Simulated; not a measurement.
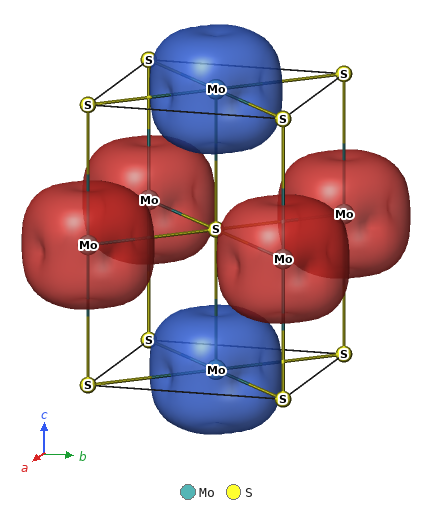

Figure. MoS. Isosurfaces of the spin density at +0.1 (red) and −0.1 e/Å³ (blue), seen slightly off an axis. Sticks mark near contacts.

Space group I4/mmm (the run itself found P4/mmm); started from the rocksalt prototype, which need not be the ambient phase; spin-polarised.

Theory: DFT r2SCAN, scalar-relativistic, plane waves, PAW.

The density is the valence pseudo-density of a PAW calculation; it isn't the true density close to the nuclei.

### Which atoms carry the moments, and with what signs?

The largest spin moments sit on Mo: +2.0 μB and −2.0 μB in one cell of 4 atoms: antiferromagnetic in this solution, which needn't be the ground state, with some nearest magnetic neighbours parallel and some opposed. The cell of the calculation (4 atoms) carries 0.0 μB of net spin moment.

The run behind this (4 atoms in its input, 2 SCF iterations) needed 1.7 min of wall time on 2 threads of Arm Neoverse V2, with a peak memory of 1.1 GiB. The host was shared, so the time is rough. The program was a development build.
